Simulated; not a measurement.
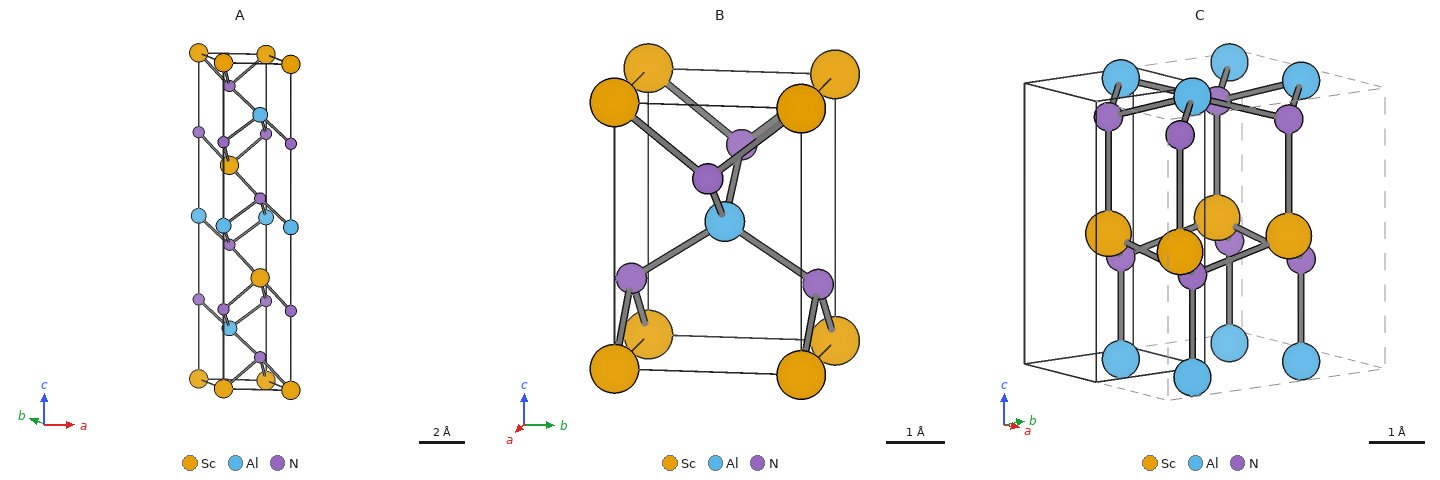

Three structures of ScAlN$_{2}$, each relaxed to rest (conventional cells in solid outline, small ones repeated, each panel with its own scale). Method: DFT PBE, scalar-relativistic, plane waves, PAW, without spin polarisation.

Give the type and space group of each panel.

A: α-NaFeO₂ type, R-3m; B: 4 atoms a cell on a primitive tetragonal lattice, P-4m2; C: 4 atoms a cell on a primitive hexagonal lattice, P3m1.

Which of these is lowest in energy, and how far above it do the others lie?

A, then C (+51 meV/atom) and B (+94 meV/atom), energies at zero smearing.

Collect the results in a table.

| panel | structure | E − E(lowest) (meV/atom) | volume (Å³/atom) | gap (eV) |
| --- | --- | --- | --- | --- |
| A | R-3m | 0 | 10.0 | 0.80 |
| C | P3m1 | 51 | 12.5 | 3.16 |
| B | P-4m2 | 94 | 12.6 | 2.18 |

Some of these may be structure types tried for this composition rather than known phases, and the most stable form need not be among them. Gaps are taken on the k-mesh, the band path or extra points of each run.

Timing: 3 timed runs behind this (PBE cell relaxation; inputs of 4 atoms) took 17 s of wall time each, on one thread of Intel Xeon 6975P-C (Granite Rapids). The hosts were shared with other jobs. The program was a development build.
